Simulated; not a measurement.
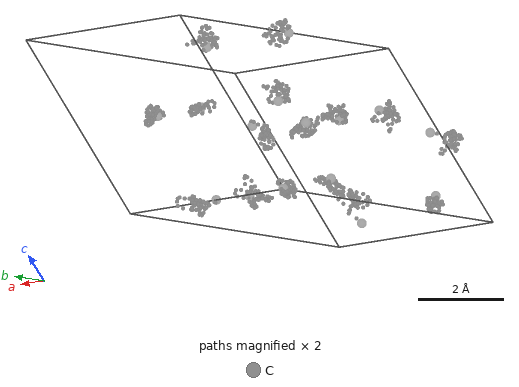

A Born-Oppenheimer molecular dynamics run of a 16-atom cell of C, 170 fs long. It starts from the last geometry of an earlier run, with fresh velocities. Dots mark each atom's position at evenly spaced times, in the colour of its element; spheres stand at the starting positions. The excursions are magnified 2 times. Seen from a free direction in the reduced simulation cell.

The calculation used DFT PBEsol, scalar-relativistic, plane waves, PAW. Settings: plane-wave cutoff 420 eV; k-point mesh 3 × 3 × 3; Fermi-Dirac smearing 0.3 eV; volume 1.05 times that of the reference crystal; Langevin thermostat (NVT); set temperature 2100 K; time step 1 fs; friction 0.05 per fs.

The input:
```yaml
crystal:
  lattice:
    - [0.0, 3.628535, 3.628535]
    - [3.628535, 0.0, 3.628535]
    - [3.628535, 3.628535, 0.0]
  atoms:
    - { symbol: C, position: [0.00410194, -0.00165406, 0.00450989] }
    - { symbol: C, position: [0.12600331, 0.10669087, 0.14985887] }
    - { symbol: C, position: [0.01158336, 0.0370275, 0.51079416] }
    - { symbol: C, position: [0.15614484, 0.10574112, 0.64678567] }
    - { symbol: C, position: [0.00170134, 0.4783425, -0.00244514] }
    - { symbol: C, position: [0.09657495, 0.63206864, 0.14541093] }
    - { symbol: C, position: [0.00133003, 0.49058082, 0.49241136] }
    - { symbol: C, position: [0.13624846, 0.63075586, 0.59553278] }
    - { symbol: C, position: [0.46645251, -0.02251771, 0.008149] }
    - { symbol: C, position: [0.63166282, 0.13349099, 0.05918403] }
    - { symbol: C, position: [0.51252131, -0.02005407, 0.49640993] }
    - { symbol: C, position: [0.58555653, 0.15045101, 0.62872378] }
    - { symbol: C, position: [0.5103423, 0.49982458, -0.01442776] }
    - { symbol: C, position: [0.63584411, 0.63657003, 0.12104075] }
    - { symbol: C, position: [0.49491335, 0.52611, 0.52410376] }
    - { symbol: C, position: [0.62901886, 0.61657191, 0.63395799] }
basis:
  ecutwfc: 420.0
kpoints:
  mp_grid: { grid: [3, 3, 3] }
hamiltonian:
  xc: pbesol
scf:
  occupations: { method: fermi_dirac, width: 0.3 }
  lower_state_search: "off"
md:
  timestep: 1
  n_steps: 170
  ensemble: nvt_langevin
  temperature: 2100.0
  initial_velocities: maxwell_boltzmann
  seed: 738965
  friction: 0.05
```

Launched with:
```bash
dft run input.yaml --threads 1 --pin off --max-ram 3072MiB --backend cpu --events-out ev --progress --plain --runs-dir out
```

Question: How do the atoms move?

Answer: Root-mean-square distances from the starting positions over the second half, with the common drift of all atoms taken out: C 0.20 Å. That is small against the typical shortest distance between atoms in the first frame, about 1.5 Å: the atoms vibrate about their sites and the arrangement holds.

Cost: 16 min on 1 thread of Arm Neoverse V1, on a shared host, peak memory 0.35 GiB.
